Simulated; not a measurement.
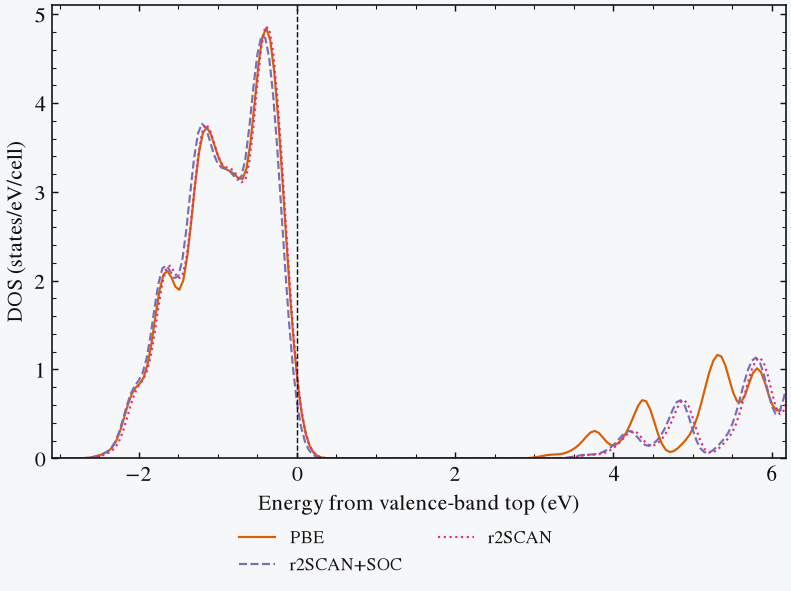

Total densities of states of SrO, space group Fm-3m, 2 atoms in the cell, rocksalt type, hydrostatic strain −4.0%, by three methods on the same cell. The curves are built from the levels of the k mesh with Gaussians 0.3 eV wide, which also blur the band edges. Each is counted from its own valence-band top.

**How do the methods compare?**

PBE gives a gap of 3.21 eV, r2SCAN+SOC gives a gap of 3.64 eV and r2SCAN gives a gap of 3.69 eV.

Settings. PBE: DFT, PBE, plane waves, PAW, no spin polarisation, 8×8×8 k mesh, 420 eV cutoff. r2SCAN+SOC: DFT, r2SCAN with spin-orbit coupling, plane waves, PAW, 8×8×8 k mesh, 500 eV cutoff. r2SCAN: DFT, r2SCAN, plane waves, PAW, no spin polarisation, 8×8×8 k mesh, 500 eV cutoff.

Timing: 3 timed runs behind this (inputs of 2 atoms) needed 0.53 to 4.5 s of wall time each, on 2 threads of AMD EPYC 7R13 (Zen 3), plus one NVIDIA H100 GPU for one of the runs. The hosts were shared, and the program was a development build.
